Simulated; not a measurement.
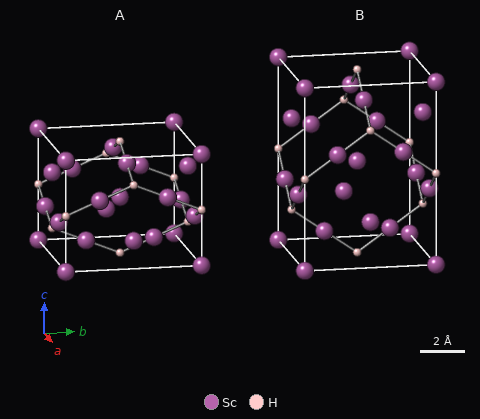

Two geometries of crystalline Sc₃H (a generated structure, set up in I4_1/amd) (coarse preliminary run), drawn at one scale. One is the start of a relaxation, the other its converged end. The picture is a ball-and-stick view of the conventional cell (2 times the calculation's cell), seen slightly off an axis. Lengths and directions refer to the drawn axes.

Method: DFT PBE, scalar-relativistic, plane waves, PAW. (plane-wave cutoff 420 eV; k-point mesh 4 × 4 × 4; occupations gaussian; smearing width 0.1 eV; no spin polarisation; cell and atoms relaxed; force threshold 0.04 eV/Å; at most 70 steps)

> Which of the two is the end point?

Structure B is the relaxed one. The energy falls by 830 meV per atom in 14 accepted moves (17 points after the start). All forces vanish by symmetry, so only the cell relaxes. The pressure goes from 35.26 to 0.07 GPa. At 3 points the geometry stayed and the basis and grid were re-selected for the new cell (energy shift of 45.6 meV per atom at most each time). No atom moves by more than 0.005 Å relative to the cell. Cell: a = b 6.430 → 6.212 Å (−3.4 %), c 5.318 → 8.725 Å (+64.1 %). Volume +53.1 %. Among the contacts that change: Sc–Sc 2.561 → 3.622 Å, Sc–Sc 2.633 → 3.095 Å, H–Sc 1.739 → 1.898 Å, Sc–Sc 3.215 → 3.106 Å. Among the angles between lasting bonds that change: Sc–H–Sc 135.1° → 109.8°, Sc–H–Sc 98.4° → 109.3°. The space group, which depends on the tolerance, stays I4_1/amd (No. 141).

Time and hardware: the PBE cell relaxation behind this (8 atoms in its input) took 80 s of wall time on one thread of Arm Neoverse V2, with a peak memory of 0.44 GiB. The command was `dft run input.yaml --threads 1 --pin off --max-ram 2560MiB --backend cpu --events-out ev --progress --plain --runs-dir out`. The host was shared, and the program was a development build.
